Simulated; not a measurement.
# ThSO: what the fields show

```
CELL_PARAMETERS angstrom
4.16298 0.00000 0.00000
0.00000 4.16298 0.00000
0.00000 0.00000 7.10429
ATOMIC_POSITIONS crystal
Th 0.50000 0.00000 0.19983
Th 0.00000 0.50000 0.80017
O 0.00000 0.00000 0.00000
O 0.50000 0.50000 0.00000
S 0.50000 0.00000 0.63367
S 0.00000 0.50000 0.36633
```

Space group P4/nmm; a generated structure, not necessarily the stable one; built by placing these elements on a known structure type; changed on purpose from its base cell (shift of S5 along [0 0 1], its symmetry partners moved alike: -0.030 A in the relaxed cell; volume per atom at fixed shape 20.5200); not relaxed (largest force 0.9 eV/Å); computed pressure about −15 GPa in this cell.

Computed with DFT PBE, scalar-relativistic, plane waves, PAW.

The density is the valence pseudo-density of a PAW calculation; it isn't the true density close to the nuclei.

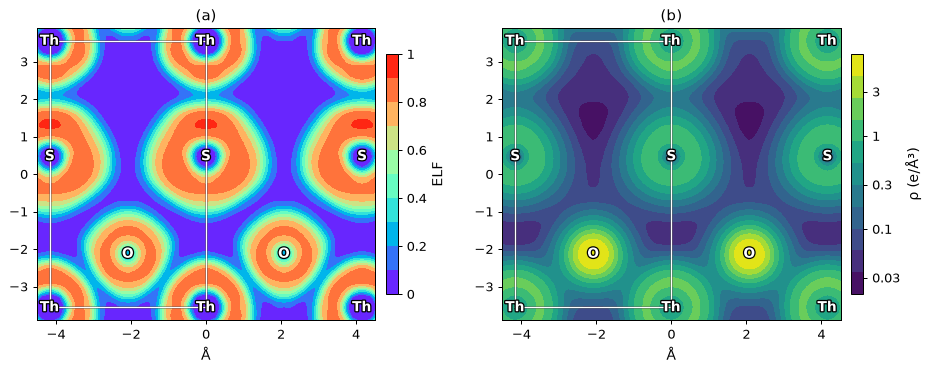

Figure 1. (a) ELF; (b) valence pseudo-density on the (100) plane of the conventional cell.

### What does the map show?

The section cuts through Th, O and S sites.
Th–O (2.52 Å): ρ is about 0.43 e/Å³ halfway, with its minimum of 0.39 e/Å³ about 1.4 Å from Th; the ELF is about 0.25 at the midpoint; no shared electron pair shows on this line.
Th–S (3.08 Å): ρ at the midpoint is about 0.24 e/Å³; the ELF peaks at about 0.90 in the valence shell of S, 0.9 Å from its nucleus, and drops to about 0.25 between the two atoms: no localised pair shows between them.
Between the atoms the lowest density in this plane is 0.03 e/Å³.
The features right at Th lie inside the PAW spheres, where the map follows smoothed inner orbitals and isn't to be read closely.

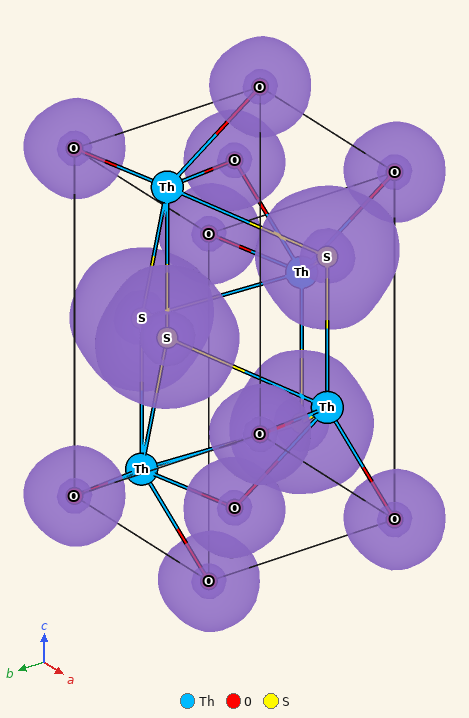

Figure 2. Isosurface of the electron localisation function at 0.65 (purple), seen at an oblique angle. Core shells and regions of very low density are left out. Sticks mark near contacts.

### Describe the localisation domains.

At this value the surface marks out two regions wrapped around O (the valence shell of each) and two regions wrapped around S (the valence shell of each), counted in one cell of 6 atoms. Any copies at cell faces, edges or corners count once.

### Metal or insulator at this level of theory?

It is gapped, with a Kohn–Sham gap of 1.3 eV on the k-point mesh, an upper bound to the gap of this method.

Cost: the PBE single point behind this (6 atoms in its input) took 3.7 s of wall time on 4 threads of Arm Neoverse V1, with a peak memory of 0.52 GiB. Command: `dft run input.yaml --threads 4 --pin off --max-ram 10240MiB --backend cpu --events-out ev --progress --plain --runs-dir out`. The host was shared, and the program was a development build.
